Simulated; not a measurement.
# Two runs on PtS2

System: PtS2 (P6₃mc, 6 atoms in the cell).
Method of run A: DFT PBE, scalar-relativistic, plane waves, PAW, no spin polarisation.

The structure was made by a generator, so it may or may not be a known phase. Text and figures count atoms from 1; the logs count them from 0 in places.

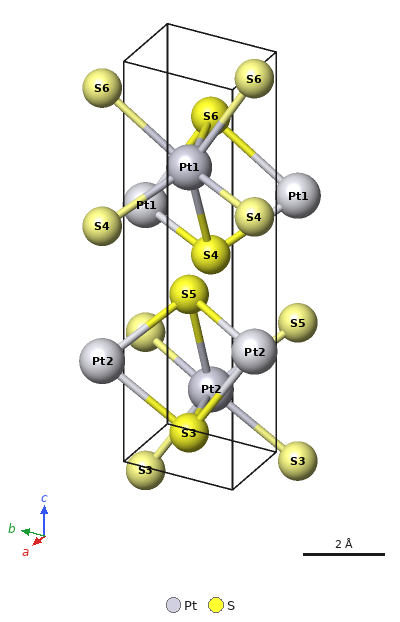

Fig. 1: The input geometry (ball-and-stick view of the cell of the calculation, seen at an oblique angle; neighbours outside the cell are drawn fainter; atoms are numbered from 1 in the order of the input).

The input, run A:
```yaml
crystal:
  lattice:
    - [3.91086261, 0.0, 0.0]
    - [-1.9554313, 3.38690637, 0.0]
    - [0.0, 0.0, 10.30802881]
  atoms:
    - { symbol: Pt, position: [0.33333333, 0.66666667, 0.69604023] }
    - { symbol: Pt, position: [0.66666667, 0.33333333, 0.19604023] }
    - { symbol: S, position: [0.33333333, 0.66666667, 0.03281463] }
    - { symbol: S, position: [0.66666667, 0.33333333, 0.53281463] }
    - { symbol: S, position: [0.33333333, 0.66666667, 0.37833561] }
    - { symbol: S, position: [0.66666667, 0.33333333, 0.87833561] }
basis:
  ecutwfc: 420
kpoints:
  mp_grid: { grid: [6, 6, 2] }
hamiltonian:
  xc: pbe
scf:
  occupations: { method: gaussian, width: 0.1 }
  lower_state_search: "off"
output:
  forces: true
  stress: true
  eigenvalues: true
```

Launched with:
```bash
dft run input.yaml --threads 1 --pin off --max-ram 2560MiB --backend cpu --events-out ev --progress --plain --runs-dir out
```

Hardware: 1 thread of Arm Neoverse V2, 64 GiB of memory available, shared host.

Output, shortened to warnings, some set-up lines, iterations and results (run A):
```
Basis set: ecut = 420 eV, 2735 PW (Γ), exchange–correlation on 54×54×144 points (8 copies of the dense FFT grid, shifted against one another)
Symmetry: 12 space group operations
k-points: 14 of 72
Initial density: superposition of atomic densities (neutral atoms: chi_scale 0, normalization atom), corrected by the library's trained network
[...]
SCF iter   1: F=—  HF=-28648.442644 eV  |F-HF|=—  |Δ(HF+E_count)|=         —  Δρ=5.69e-3  dr2=3.10e-2  ethr=1.77e-3  ⟨swp⟩=5.6  Hψ=1872  notcnv=0
SCF iter   2: F=—  HF=-28648.443847 eV  |F-HF|=—  |Δ(HF+E_count)|=   1.20e-3  Δρ=3.55e-3  dr2=1.55e-2  ethr=5.17e-5  ⟨swp⟩=2.0  Hψ=1042  notcnv=0  defer=1
SCF iter   3: F=—  HF=-28648.439251 eV  |F-HF|=—  |Δ(HF+E_count)|=   4.60e-3  Δρ=5.44e-4  dr2=4.24e-4  ethr=2.58e-5  ⟨swp⟩=2.0  Hψ=749  notcnv=0  defer=2
SCF iter   4: F=—  HF=-28648.439272 eV  |F-HF|=—  |Δ(HF+E_count)|=   2.06e-5  Δρ=1.15e-4  dr2=1.40e-5  ethr=7.06e-7  ⟨swp⟩=2.0  Hψ=743  notcnv=0  defer=1
SCF iter   5: F=—  HF=-28648.439116 eV  |F-HF|=—  |Δ(HF+E_count)|=   1.56e-4  Δρ=2.59e-5  dr2=9.36e-7  ethr=2.34e-8  ⟨swp⟩=2.0  Hψ=800  notcnv=0  defer=1
SCF iter   6: F=-28648.439116 eV  HF=-28648.439116 eV  |F-HF|=6.75e-9  |Δ(HF+E_count)|=   1.51e-7  Δρ=6.04e-6  dr2=5.58e-8  ethr=1.67e-10  ⟨swp⟩=6.9  Hψ=2044  notcnv=0
SCF 1 converged in 6 iterations: F = -28648.439116 eV  dr2 = 5.58e-8
SCF converged after 6 iterations
Free energy (F): -28648.439116 eV
Harris-Foulkes:  -28648.439116 eV  (|F-HF|=6.75e-9)
Internal energy: -28648.416994 eV  (E = F + TS)
E sigma→0 (E₀):  -28648.428055 eV
Entropy (-TS):   -0.022122 eV (-3.687 meV/atom)
Fermi energy:    7.374080 eV
--- Per-component energies (eV) ---
  E_band       = -745.110419
  E_kinetic    = 1668.212364
  E_local      = -5828.639554  (includes V_loc(G=0)·N_el)
  E_nonlocal   = 521.604374
  E_hartree    = 2210.701979
  E_xc         = -893.685505
  E_vxc        = -930.795804  (∫ρ·V_xc dr)
  E_paw        = -21308.959378  (= ΣΔE_a)
  E_vpaw       = -596.891598  (= ΣTr[D̂ρ^β])
  E_aug_tail   = 0.000409  (compensation charges beyond the density's cutoff)
  E_ewald      = -5017.651683
  E_smearing   = -0.022122  (= −TS)
  E_closure    = -0.000000  (closes the sum)
  Σ components = -28648.439116   (vs F -28648.439116, Δ=0.00e0)
--- Forces (eV/Å), atoms counted from 1 ---
  atom   1  Pt    -0.00000000     0.00000000    -0.27653754
  atom   2  Pt    -0.00000000    -0.00000000    -0.27653754
  atom   3  S     -0.00000000     0.00000000     1.98032028
  atom   4  S      0.00000000    -0.00000000     1.98032028
  atom   5  S     -0.00000000     0.00000000    -1.70380875
  atom   6  S      0.00000000    -0.00000000    -1.70380875
  max |Σ_I F_I| component: 5.20e-5 eV/Å
--- Stress (GPa, compression-positive) ---
      -16.665370       0.000000       0.000000
        0.000000     -16.665370      -0.000000
        0.000000      -0.000000     -13.884100
  P = ⅓ Tr σ = -15.7383 GPa (-157.383 kbar)
```

For run B the input was changed thus:
```diff
-    - { symbol: Pt, position: [0.33333333, 0.66666667, 0.69604023] }
-    - { symbol: Pt, position: [0.66666667, 0.33333333, 0.19604023] }
+    - { symbol: Pt, position: [0.33333333, 0.66666667, 0.69604023], spin: 1.0 }
+    - { symbol: Pt, position: [0.66666667, 0.33333333, 0.19604023], spin: 1.0 }
+  populations: true
+magnetization:
+  spin_polarized: true
```

What does this change do to the results?

The energy is the same within 0.01 meV per atom. With spin allowed, the absolute moment of the cell comes to 0.00 μB. The SCF takes 15 iterations against 6. On the same kind of shared host run B took about 4.3 times as long. The two runs start from different initial densities, which also moves the count.

Output, shortened to warnings, some set-up lines, iterations and results (run B):
```
WARN: the starting moments were not kept: the SCF closed with an absolute magnetisation of 2.2e-5 μB, where they sum to 2 μB in size (2 sites). That is at most 0.1 of that sum. Measured as dr2_m measures the in/out step, that magnetisation stands 2.4e-11 eV from none, at or under the dr2_threshold of 1.0e-7 eV: it is no larger than a step whose dr2_m would equal this threshold. The system may …
Basis set: ecut = 420 eV, 2735 PW (Γ), exchange–correlation on 54×54×144 points (8 copies of the dense FFT grid, shifted against one another)
Symmetry: 12 space group operations
k-points: 14 of 72
Initial density: superposition of atomic densities (chi_scale 0.1, normalization cell)
[...]
SCF iter   1: F=—  HF=-28649.076580 eV  |F-HF|=—  |Δ(HF+E_count)|=         —  Δρ=4.50e-2 (↑4.50e-2 ↓2.23e-2)  dr2=8.62e0  dr2_m=4.56e-1  M=0.728 μB ∫|m|=1.054 μB  β_m=0.30  …
SCF iter   2: F=—  HF=-28648.343920 eV  |F-HF|=—  |Δ(HF+E_count)|=   7.33e-1  Δρ=2.09e-2 (↑1.96e-2 ↓2.09e-2)  dr2=2.86e-1  dr2_m=4.23e-1  M=0.316 μB ∫|m|=0.566 μB  β_m=0.30  …
SCF iter   3: F=—  HF=-28648.374393 eV  |F-HF|=—  |Δ(HF+E_count)|=   3.05e-2  Δρ=1.53e-2 (↑1.53e-2 ↓1.52e-2)  dr2=1.48e-1  dr2_m=2.41e-1  M=0.246 μB ∫|m|=0.482 μB  β_m=0.30  …
SCF iter   4: F=—  HF=-28648.388708 eV  |F-HF|=—  |Δ(HF+E_count)|=   1.43e-2  Δρ=1.13e-2 (↑1.13e-2 ↓9.95e-3)  dr2=1.62e-2  dr2_m=1.39e-1  M=0.186 μB ∫|m|=0.414 μB  β_m=0.30  …
SCF iter   5: F=—  HF=-28648.406770 eV  |F-HF|=—  |Δ(HF+E_count)|=   1.81e-2  Δρ=8.80e-3 (↑7.65e-3 ↓8.80e-3)  dr2=6.43e-3  dr2_m=8.41e-2  M=0.135 μB ∫|m|=0.341 μB  β_m=0.30  …
[... 6 lines ...]
SCF iter  12: F=—  HF=-28648.439113 eV  |F-HF|=—  |Δ(HF+E_count)|=   1.39e-5  Δρ=2.60e-5 (↑2.60e-5 ↓2.60e-5)  dr2=1.40e-6  dr2_m=7.49e-7  M=-0.002 μB ∫|m|=0.005 μB  β_m=0.96  …
SCF iter  13: F=-28648.439116 eV  HF=-28648.439116 eV  |F-HF|=4.06e-8  |Δ(HF+E_count)|=   2.41e-6  Δρ=5.76e-6 (↑5.76e-6 ↓5.36e-6)  dr2=5.49e-8  dr2_m=3.37e-8  M=0.000 μB …
SCF iter  14: F=-28648.439116 eV  HF=-28648.439116 eV  |F-HF|=4.07e-9  |Δ(HF+E_count)|=   1.05e-7  Δρ=1.77e-6 (↑1.77e-6 ↓1.71e-6)  dr2=3.27e-9  dr2_m=3.47e-9  M=0.000 μB …
SCF iter  15: F=-28648.439116 eV  HF=-28648.439116 eV  |F-HF|=1.06e-10  |Δ(HF+E_count)|=   9.39e-9  Δρ=2.31e-7 (↑2.31e-7 ↓2.25e-7)  dr2=6.84e-11  dr2_m=5.68e-11  M=0.000 μB …
SCF 1 converged in 15 iterations: F = -28648.439116 eV  dr2 = 6.84e-11
SCF converged after 15 iterations
Magnetization: 0.0000 μB (30.0000 up, 30.0000 down)
Absolute magnetization: 0.0000 μB (∫|ρ↑−ρ↓|, with the PAW one-centre terms)
Spin contamination: 0.0000 ħ² per cell (⟨S²⟩ above its minimum at these occupations)
Per-site moments (μB) at R_I (Å): [(3.438088707202107e-7, 1.16155220176342), (3.4380887069277997e-7, 1.1615522017634194), (3.5848992159431292e-6, 1.1397202320098618), (3.5848992158700163e-6, 1.1397202320098618), (2.60276102863794e-6, 1.1397202320098618), (2.60276102867151e-6, 1.1397202320098618)]
Free energy (F): -28648.439116 eV
Harris-Foulkes:  -28648.439116 eV  (|F-HF|=1.06e-10)
Internal energy: -28648.416994 eV  (E = F + TS)
E sigma→0 (E₀):  -28648.428055 eV
Entropy (-TS):   -0.022122 eV (-3.687 meV/atom)
Fermi energy:    7.374040 eV
--- Per-component energies (eV) ---
  E_band       = -745.112141
  E_kinetic    = 1668.212109
  E_local      = -5828.631968  (includes V_loc(G=0)·N_el)
  E_nonlocal   = 521.603271
  E_hartree    = 2210.695175
  E_xc         = -893.685699
  E_vxc        = -930.796033  (∫ρ·V_xc dr)
  E_paw        = -21308.958608  (= ΣΔE_a)
  E_vpaw       = -596.890228  (= ΣTr[D̂ρ^β])
  E_aug_tail   = 0.000409  (compensation charges beyond the density's cutoff)
  E_ewald      = -5017.651683
  E_smearing   = -0.022122  (= −TS)
  E_closure    = 0.000000  (closes the sum)
  Σ components = -28648.439116   (vs F -28648.439116, Δ=0.00e0)
--- Forces (eV/Å), atoms counted from 1 ---
  atom   1  Pt     0.00000000     0.00000000    -0.27656470
  atom   2  Pt    -0.00000000    -0.00000000    -0.27656470
  atom   3  S      0.00000000     0.00000000     1.98040789
  atom   4  S      0.00000000    -0.00000000     1.98040789
  atom   5  S      0.00000000     0.00000000    -1.70384352
  atom   6  S     -0.00000000    -0.00000000    -1.70384352
  max |Σ_I F_I| component: 6.73e-7 eV/Å
--- Stress (GPa, compression-positive) ---
      -16.665359       0.000000      -0.000000
       -0.000000     -16.665359       0.000000
        0.000000       0.000000     -13.884193
  P = ⅓ Tr σ = -15.7383 GPa (-157.383 kbar)
--- Löwdin populations: 6 sites ---
  site symbol       q [e]    m [muB]
     0     Pt     17.6651    -0.0000
     1     Pt     17.6651    -0.0000
     2      S      6.0532     0.0000
     3      S      6.0532     0.0000
     4      S      6.1283     0.0000
     5      S      6.1283     0.0000
  spilling = 0.005112 (of n_electrons = 60.000000)
```

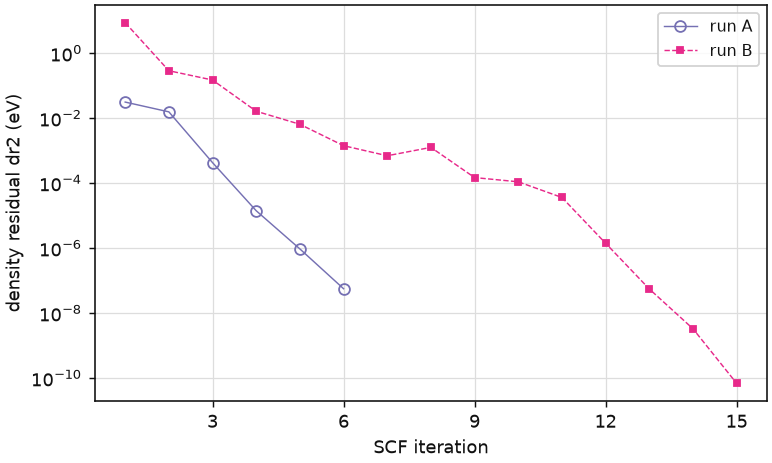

Fig. 2: Convergence of the two runs: density residual dr2 against the SCF iteration. Run A takes 6 iterations in all, and run B takes 15.

The two runs side by side:

| quantity | run A | run B |
| --- | --- | --- |
| outcome | converged | converged |
| free energy per atom (eV) | −4774.7399 | −4774.7399 |
| energy per atom, smearing taken to zero (eV) | −4774.7380 | −4774.7380 |
| gap on the mesh (eV) | 0.00 | 0.00 |
| pressure (GPa) | −15.74 | −15.74 |
| largest force (eV/Å) | 1.980 | 1.980 |
| SCF iterations | 6 | 15 |
| irreducible k-points | 14 | 14 |
| plane waves at Γ | 2735 | 2735 |
| net moment of the cell (μB) | – | 0.00 |
| absolute moment of the cell (μB) | – | 0.00 |
| wall time (shared host) | 4.5 s | 20 s |

For both runs: Spin–orbit coupling is left out, which matters for Pt. The cell is under a tension of 15.7 GPa at this level, so it is not at its volume of zero pressure. For run B: Warnings: starting moments were lost or changed.
